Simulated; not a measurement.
Field-gradient calculation of CaH$_{12}$Cl$_{2}$O$_{6}$ (part 1 of 2)

CaH$_{12}$Cl$_{2}$O$_{6}$ (P321, 21 atoms in the cell), computed with DFT, PBE, plane waves, PAW, spin-polarised.

Figures and captions count atoms from 1; the log counts them from 0 in places.

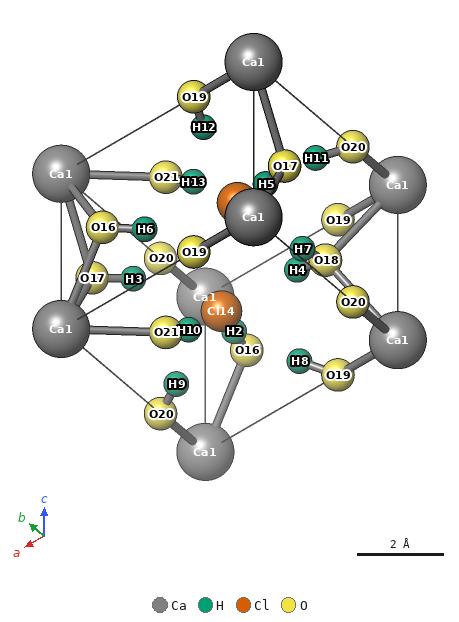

*The structure (ball-and-stick view of the cell of the calculation, seen at an oblique angle; atoms are numbered from 1 in the order of the input).*

### Summary

- outcome: converged
- space group (tolerance 0.01 Å): P321 (150)
- electrons treated: 72
- free energy: −7581.8643 eV
- Fermi energy: 2.965 eV
- gap on the k-point mesh: 5.47 eV
- net moment of the cell: 0.00 μB
- integrated absolute moment: 0.00 μB
- pressure: 0.71 GPa
- field gradient V_zz (10²¹ V/m²): Ca 0.46, H 3.56, H 3.56, H 3.56, H 3.56, H 3.56, H 3.56, H 3.57 (the first 8 of 21 sites)
- largest force (length of the vector): 0.008 eV/Å
- hardware: 1 thread of AMD EPYC (Zen 5), 192 GiB of memory available, shared host
- wall time: 16 s
- peak memory: 0.59 GiB

### Remarks

Settings chosen away from the usual ones: kpoints.mp_grid.shift = [0.5, 0.5, 0.5], magnetization = {"spin_polarized": true}. Warnings of the run: spin is on but no starting moments are given; the k-point mesh lowers the symmetry that the run can use.

### The input
```yaml
crystal:
  lattice:
    - [7.876, 0.0, 0.0]
    - [-3.938, 6.8208160802, 0.0]
    - [0.0, 0.0, 3.954]
  atoms:
    - { symbol: Ca, position: [0.0, 0.0, 0.0] }
    - { symbol: H, position: [0.7654298836, 0.1137086675, 0.5182199816] }
    - { symbol: H, position: [0.8862913325, 0.6517212161, 0.5182199816] }
    - { symbol: H, position: [0.3482787839, 0.2345701164, 0.5182199816] }
    - { symbol: H, position: [0.1137086675, 0.7654298836, 0.4817800184] }
    - { symbol: H, position: [0.6517212161, 0.8862913325, 0.4817800184] }
    - { symbol: H, position: [0.2345701164, 0.3482787839, 0.4817800184] }
    - { symbol: H, position: [0.4359200138, 0.1003462216, 0.0991638502] }
    - { symbol: H, position: [0.8996537784, 0.3355737922, 0.0991638502] }
    - { symbol: H, position: [0.6644262078, 0.5640799862, 0.0991638502] }
    - { symbol: H, position: [0.1003462216, 0.4359200138, 0.9008361498] }
    - { symbol: H, position: [0.3355737922, 0.8996537784, 0.9008361498] }
    - { symbol: H, position: [0.5640799862, 0.6644262078, 0.9008361498] }
    - { symbol: Cl, position: [0.6666666667, 0.3333333333, 0.4029826767] }
    - { symbol: Cl, position: [0.3333333333, 0.6666666667, 0.5970173233] }
    - { symbol: O, position: [0.7851820573, 0.0, 0.5] }
    - { symbol: O, position: [0.0, 0.7851820573, 0.5] }
    - { symbol: O, position: [0.2148179427, 0.2148179427, 0.5] }
    - { symbol: O, position: [0.3110347044, 0.0, 0.0] }
    - { symbol: O, position: [0.0, 0.3110347044, 0.0] }
    - { symbol: O, position: [0.6889652956, 0.6889652956, 0.0] }
kpoints:
  mp_grid: { grid: [3, 3, 5], shift: [0.5, 0.5, 0.5] }
scf:
  occupations: { method: fermi_dirac, width: 0.02 }
hamiltonian:
  xc: pbe
  pseudopotentials: { kind: paw }
output:
  forces: true
  stress: true
  populations: true
  efg:
    quadrupole_moments_barn: { Ca: -0.0408, H: 0.00285783, Cl: -0.08112, O: -0.02558 }
    contact_densities: true
  write_density: true
  write_potential: true
  elf: true
  volumetric_format: npy
magnetization:
  spin_polarized: true
```

Launched with:
```bash
dft run input.yaml --threads 1 --pin off --max-ram 3072MiB --backend cpu --events-out ev --progress --plain --runs-dir out
```

### What the program printed
```
Warning: crystal.symmetry: narrowed to the stabiliser of the k-point mesh — unitary ops 6 → 2; excluded 4 operations that carry a point of the 3×3×5 mesh (shift [0.5, 0.5, 0.5]) off the mesh (the run samples exactly the mesh kpoints.mp_grid names, as under crystal.symmetry.detect: false, and its converged state has the mesh's symmetry, not the crystal's; ε∞, the Born charges and the force constants of a linear response (`dielectric:` by the response, `phonons.method: dfpt`) are averaged over those of the crystal's operations that the state keeps within a tolerance, where `mesh_tensors`, `unaveraged_element` or `gamma_mean_max_change_ev_ang2` stands beside them; a row that `dielectric.field_direction` solves alone is averaged likewise, with nothing beside; a Γ-centred mesh of equal divisions is mapped onto itself by every operation and keeps the whole group, as does a half-shifted one under kpoints.further_shifts: images)
Engine: dft, x86_64-unknown-linux-gnu
Pseudopotentials: kind: paw
Pseudopotential: Ca, paw, valence charge 10, recommended cutoff 420 eV (normal), Ca.paw
Pseudopotential: H, paw, valence charge 1, recommended cutoff 420 eV (normal), H.paw
Pseudopotential: Cl, paw, valence charge 7, recommended cutoff 420 eV (normal), Cl.paw
Pseudopotential: O, paw, valence charge 6, recommended cutoff 420 eV (normal), O.paw
Functional definition: PBE
  parameter kappa = 0.804
  parameter beta = 0.06672455060314922
  exchange = pbe_x(kappa = kappa, mu = beta*pi^2/3)
  correlation = pbe_c(beta = beta)
Crystal: 21 atoms, lattice volume = 212.412 Å³
Basis set: ecut = 420 eV, 4171 PW (Γ), exchange–correlation on 108×108×54 points (8 copies of the dense FFT grid, shifted against one another)
Bands: 57, of which v1, the nominal top of the filled ones, is band 36 counted from 1 (35 counted from 0)
Symmetry: 2 space group operations
k-points: 16 of 45 (time reversal used)
Non-local potential: Ca, projectors of the file, l = 0: 3, l = 1: 2, l = 2: 2
Non-local potential: H, projectors of the file, l = 0: 2, l = 1: 1
Non-local potential: Cl, projectors of the file, l = 0: 2, l = 1: 2, l = 2: 2
Non-local potential: O, projectors of the file, l = 0: 2, l = 1: 2, l = 2: 1
PAW form: soft (Blöchl's): semilocal exchange-correlation on the pseudo side does not see the compensation charge
PAW one-centre angular grid: Ca, 110 points (default); XC on 64 Gauss nodes
PAW one-centre angular grid: H, 110 points (default); XC on 64 Gauss nodes
PAW one-centre angular grid: Cl, 110 points (default); XC on 64 Gauss nodes
PAW one-centre angular grid: O, 110 points (default); XC on 64 Gauss nodes
Initial wavefunctions: pseudopotential atomic-orbital guess
Functional: x = pbe(κ = 0.804, μ = 0.2195149727645171), c = pbe(β = 0.06672455060314922)
SCF iter   1: F=—  HF=-7589.366906 eV  |F-HF|=—  |Δ(HF+E_count)|=         —  Δρ=4.52e-2 (↑4.52e-2 ↓4.52e-2)  dr2=2.25e1  dr2_m=0.00e0  M=0.000 μB ∫|m|=0.000 μB  β_m=0.30  ethr=3.10e-3  ⟨swp⟩=9.6  Hψ=5145  notcnv=0  defer=94
preconditioner: auto → Resta (q_TF=auto, 2.278 Å⁻¹)  ε∞=3.1  [insulator: Δε(μ)=0.797 eV  Ē_g=12.587 eV  σ=0.020 eV  W_gap=1.00  n_scr=44 (ndim 8)  ℏωp=18.4 eV  f_vac=0.013  D(μ)=0.00/eV (n_scr^D=0)  ε∞_Penn≈3.1]
spin=Collinear: Resta preconditioning applied to the charge; magnetization (m = ρ↑ − ρ↓) channel mixes plain (no charge-response kernel on spin).
SCF iter   2: F=—  HF=-7584.622207 eV  |F-HF|=—  |Δ(HF+E_count)|=    4.74e0  Δρ=2.63e-2 (↑2.63e-2 ↓2.63e-2)  dr2=8.50e0  dr2_m=0.00e0  M=0.000 μB ∫|m|=0.000 μB  β_m=0.49  ethr=3.10e-3  ⟨swp⟩=3.0  Hψ=1852  notcnv=0  defer=222
SCF iter   3: F=—  HF=-7582.012878 eV  |F-HF|=—  |Δ(HF+E_count)|=    2.61e0  Δρ=8.98e-3 (↑8.98e-3 ↓8.98e-3)  dr2=7.18e-1  dr2_m=0.00e0  M=0.000 μB ∫|m|=0.000 μB  β_m=0.59  ethr=3.10e-3  ⟨swp⟩=3.2  Hψ=1842  notcnv=0  defer=231
SCF iter   4: F=—  HF=-7581.844444 eV  |F-HF|=—  |Δ(HF+E_count)|=   1.68e-1  Δρ=2.64e-3 (↑2.64e-3 ↓2.64e-3)  dr2=4.67e-2  dr2_m=0.00e0  M=0.000 μB ∫|m|=0.000 μB  β_m=0.71  ethr=9.97e-4  ⟨swp⟩=3.6  Hψ=1323  notcnv=0  defer=222
SCF iter   5: F=—  HF=-7581.858991 eV  |F-HF|=—  |Δ(HF+E_count)|=   1.45e-2  Δρ=7.75e-4 (↑7.75e-4 ↓7.75e-4)  dr2=3.33e-3  dr2_m=0.00e0  M=0.000 μB ∫|m|=0.000 μB  β_m=0.84  ethr=6.49e-5  ⟨swp⟩=3.5  Hψ=1296  notcnv=0  defer=222
SCF iter   6: F=—  HF=-7581.863778 eV  |F-HF|=—  |Δ(HF+E_count)|=   4.79e-3  Δρ=4.40e-4 (↑4.40e-4 ↓4.40e-4)  dr2=1.20e-3  dr2_m=0.00e0  M=0.000 μB ∫|m|=0.000 μB  β_m=0.74  ethr=4.62e-6  ⟨swp⟩=2.8  Hψ=1397  notcnv=0  defer=222
SCF iter   7: F=—  HF=-7581.864020 eV  |F-HF|=—  |Δ(HF+E_count)|=   2.42e-4  Δρ=1.13e-4 (↑1.13e-4 ↓1.13e-4)  dr2=9.05e-5  dr2_m=0.00e0  M=0.000 μB ∫|m|=0.000 μB  β_m=0.74  ethr=1.66e-6  ⟨swp⟩=2.0  Hψ=1301  notcnv=0  defer=222
SCF iter   8: F=—  HF=-7581.864256 eV  |F-HF|=—  |Δ(HF+E_count)|=   2.36e-4  Δρ=3.38e-5 (↑3.38e-5 ↓3.38e-5)  dr2=7.77e-6  dr2_m=0.00e0  M=0.000 μB ∫|m|=0.000 μB  β_m=0.87  ethr=1.26e-7  ⟨swp⟩=2.0  Hψ=1275  notcnv=0  defer=222
SCF iter   9: F=—  HF=-7581.864274 eV  |F-HF|=—  |Δ(HF+E_count)|=   1.82e-5  Δρ=1.07e-5 (↑1.07e-5 ↓1.07e-5)  dr2=6.81e-7  dr2_m=0.00e0  M=0.000 μB ∫|m|=0.000 μB  β_m=0.94  ethr=1.08e-8  ⟨swp⟩=2.2  Hψ=1269  notcnv=0  defer=222
SCF iter  10: F=-7581.864275 eV  HF=-7581.864275 eV  |F-HF|=8.42e-9  |Δ(HF+E_count)|=   4.49e-7  Δρ=1.90e-6 (↑1.90e-6 ↓1.90e-6)  dr2=4.20e-8  dr2_m=0.00e0  M=0.000 μB ∫|m|=0.000 μB  ethr=1.39e-10  ⟨swp⟩=19.5  Hψ=8229  notcnv=0
SCF 1 converged in 10 iterations: F = -7581.864275 eV  dr2 = 4.20e-8
  greatest PAW one-centre occupation: 0.995 electrons in one spin orbital (limit 2), on the Ca atom at site 0 (counted from 0), in its partial waves of l = 0
```

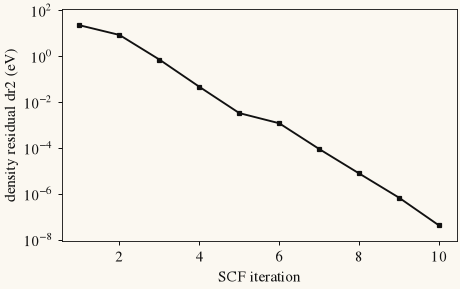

*Convergence of the self-consistent field: density residual dr2 against the SCF iteration.*

The residual falls at every step.

```
SCF converged after 10 iterations
Magnetization: 0.0000 μB (36.0000 up, 36.0000 down)
Absolute magnetization: 0.0000 μB (∫|ρ↑−ρ↓|)
Spin contamination: 0.0000 ħ² per cell (⟨S²⟩ above its minimum at these occupations)
Per-site moments (μB) at R_I (Å): [(0.0, 1.010505099389478), (0.0, 0.4064241291751915), (0.0, 0.4064241291751913), (0.0, 0.40642412917519133), (0.0, 0.40642412917519155), (0.0, 0.40642412917519144), (0.0, 0.40642412917519133), (0.0, 0.40594143768864366), (0.0, 0.40594143768864355), (0.0, 0.4059414376886436), (0.0, 0.40594143768864377), (0.0, 0.4059414376886434), (0.0, 0.4059414376886435), (0.0, 0.9016971445161953), (0.0, 0.9016971445161953), (0.0, 0.40642412917519144), (0.0, 0.4064241291751913), (0.0, 0.40642412917519133), (0.0, 0.4059414376886434), (0.0, 0.40594143768864355), (0.0, 0.4059414376886435)]
Free energy (F): -7581.864275 eV
Harris-Foulkes:  -7581.864275 eV  (|F-HF|=8.42e-9)
Internal energy: -7581.864275 eV  (E = F + TS)
E sigma→0 (E₀):  -7581.864275 eV
Fermi energy:    2.965375 eV
--- Per-component energies (eV) ---
  E_band       = -591.078269
  E_kinetic    = 1818.426533
  E_local      = -4907.541989  (includes V_loc(G=0)·N_el)
  E_nonlocal   = 429.727054
  E_hartree    = 1734.362935
  E_xc         = -898.969783
  E_vxc        = -1115.048438  (∫ρ·V_xc dr)
  E_paw        = -3135.977530  (= ΣΔE_a)
  E_vpaw       = -285.368590  (= ΣTr[D̂ρ^β])
  E_aug_tail   = 0.001191  (compensation charges beyond the density's cutoff)
  E_ewald      = -2621.892685
  E_smearing   = -0.000000  (= −TS)
  E_closure    = -0.000000  (closes the sum)
  Σ components = -7581.864275   (vs F -7581.864275, Δ=0.00e0)
--- Forces (eV/Å), atoms counted from 1 ---
  atom   1  Ca    -0.00001151    -0.00001994     0.00000000
  atom   2  H      0.00271110    -0.00739284     0.00141632
  atom   3  H      0.00515190     0.00610616     0.00140895
  atom   4  H     -0.00771872     0.00151125     0.00138062
  atom   5  H     -0.00775794    -0.00134854    -0.00141632
  atom   6  H      0.00271214     0.00751475    -0.00140895
  atom   7  H      0.00516814    -0.00592898    -0.00138062
  atom   8  H      0.00047685    -0.00171229    -0.00173865
  atom   9  H      0.00120247     0.00140977    -0.00172972
  atom  10  H     -0.00173164     0.00030588    -0.00181309
  atom  11  H     -0.00172131    -0.00044318     0.00173865
  atom  12  H      0.00061966     0.00174625     0.00172972
  atom  13  H      0.00113072    -0.00134670     0.00181309
  atom  14  Cl     0.00000182    -0.00000414     0.00173898
  atom  15  Cl    -0.00000450    -0.00000049    -0.00173898
  atom  16  O     -0.00521942    -0.00006327     0.00002001
  atom  17  O      0.00255492    -0.00455178    -0.00002001
  atom  18  O      0.00245218     0.00424729     0.00000000
  atom  19  O     -0.00189263    -0.00005666     0.00001612
  atom  20  O      0.00089725    -0.00166740    -0.00001612
  atom  21  O      0.00097747     0.00169303     0.00000000
  max |Σ_I F_I| component: 1.84e-6 eV/Å
--- Stress (GPa, compression-positive) ---
        0.570639      -0.000923       0.000100
       -0.000923       0.569573      -0.000058
        0.000100      -0.000058       0.979564
  P = ⅓ Tr σ = 0.7066 GPa (7.066 kbar)
```
